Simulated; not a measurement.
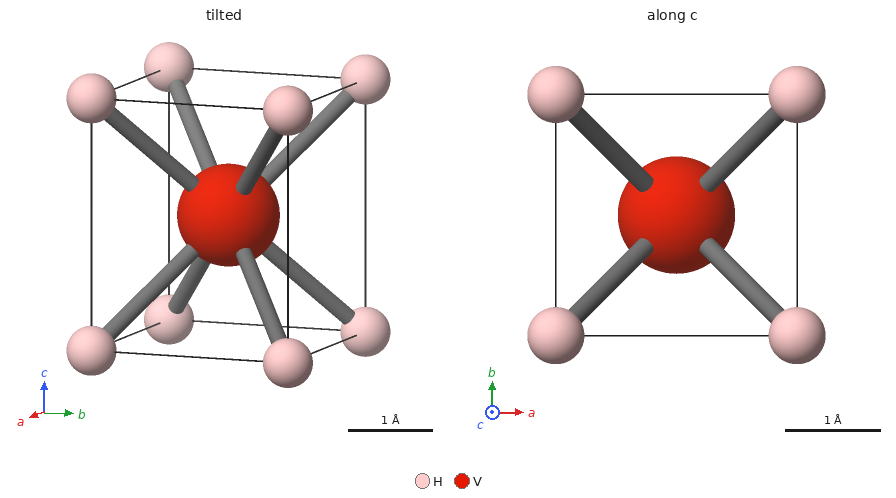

Ball-and-stick drawing of the structure, looking slightly off an axis and along the c axis. The parallelepiped is the conventional unit cell. Cell: a = 2.54 Å, b = 2.54 Å, c = 3.07 Å, α = 90.00°, β = 90.00°, γ = 90.00°.

What is drawn is a generated cell, made by putting these elements into a known structure type (the compound may or may not exist in this form); it hasn't been relaxed. It went into a calculation with the program.

**What can be read from this drawing?**

Composition: VH. The lattice is primitive tetragonal and the space group P4/mmm (No. 123). In terms of structure types, this is CuAu (L1₀) type. With Z = 1, the cell contains 1 V, 1 H. Each H atom is coordinated by eight V in a distorted cubic arrangement at about 2.4 Å. V sits among eight H and four V in a distorted cuboctahedral arrangement (about 2.4 Å to H, 2.5 Å to V). Some metal-metal contacts may not be counted. The bonds build a three-dimensional framework.

Method used: DFT, PAW plane waves, r2SCAN. It ran with a 500 eV plane-wave basis, k-points about 0.29 Å⁻¹ apart, Fermi-Dirac smearing of 0.1 eV, collinear spins.

**Which atoms carry magnetic moments in this run, and how do they order?**

The state reached is antiferromagnetic. Sizes: V 1.9 μB; net moment 0.0 μB in the run's cell of 4 atoms.

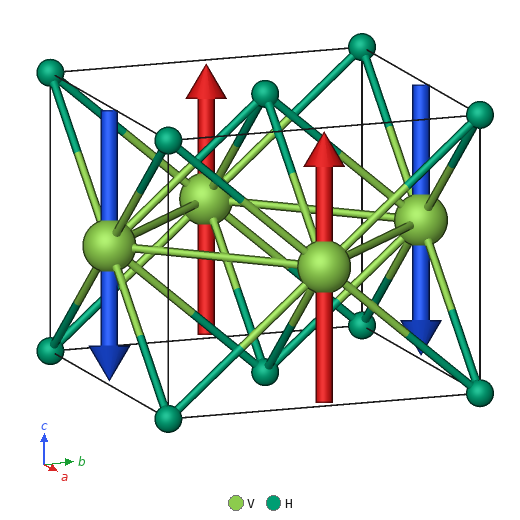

Site moments above 0.25 μB as arrows, small induced ones on non-metal atoms left out (red along the largest or up, blue against, purple across). The run's cell of 4 atoms is drawn, so axes and origin can differ from the first picture.

**What does the calculation say: metal or gapped?**

No gap: in this calculation bands cross the Fermi level.

**What net charge does each kind of atom have (Bader)?**

V +0.58 e; H -0.58 e.

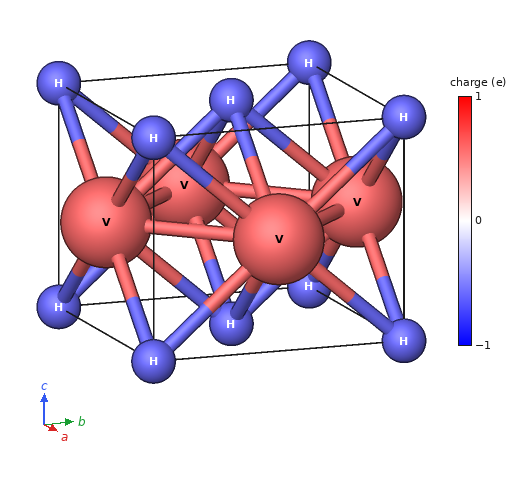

The atoms coloured by those charges. The run's cell of 4 atoms is drawn, so axes and origin can differ from the first picture.

**Is the structure in equilibrium?**

No. All forces vanish to within 0.01 eV/Å. The pressure is -11.0 GPa, so the cell would contract. The stress isn't hydrostatic: its largest component is 18.7 GPa in size.

Cost: the run behind this (4 atoms in its input) took 50 s of wall time on one thread (processor not recorded). The program was a development build.
